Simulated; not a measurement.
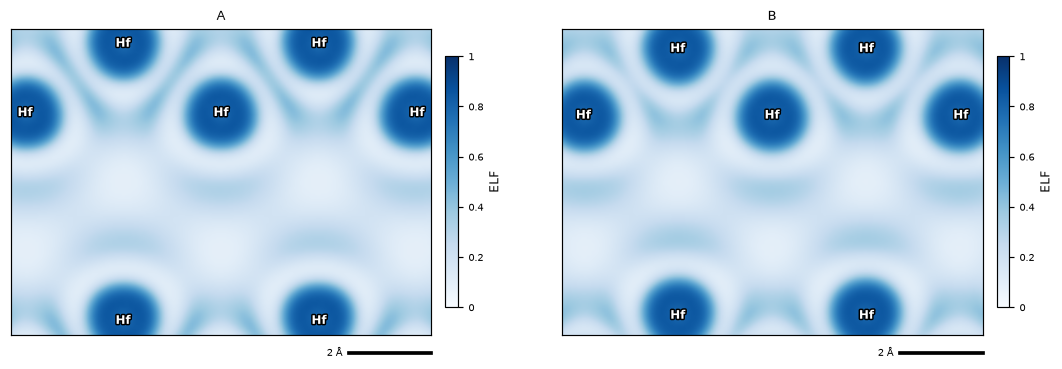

Hf. The ELF of two cells that differ in size, on the (11̄0) plane of each (indices in the axes of the calculation cell), at one length scale and on one colour scale: A has 37.9 Å³ an atom and B 33.9.

Theory: DFT, r2SCAN, plane waves (500 eV) with PAW, scalar-relativistic.

In a PAW calculation such maps are meaningful between the atoms, not at the nuclei.

The larger cell:

```
CELL_PARAMETERS angstrom
0.00000 3.35941 3.35941
3.35941 0.00000 3.35941
3.35941 3.35941 0.00000
ATOMIC_POSITIONS crystal
Hf 0.12500 0.12500 0.12500
Hf 0.87500 0.87500 0.87500
```

The smaller cell: a = 4.575 Å, b = 4.575 Å, c = 4.575 Å, α = 60.00°, β = 60.00°, γ = 60.00°.

**What does the compression do to the bonding and the properties?**

From the larger cell to the smaller, the shortest Hf–Hf contact goes from 2.91 to 2.80 Å, and the density at its midpoint from 0.28 to 0.3 e/Å³, the ELF there from 0.35 to 0.25.

Cost: of two timed runs behind this (inputs of 2 atoms), the shorter needed 28 s of wall time and the longer 40 s, on one thread of Intel Xeon Platinum 8259CL (Skylake/Cascade Lake). For example: r2SCAN equation of state, 28 s. The hosts were shared with other jobs. The program was a development build.
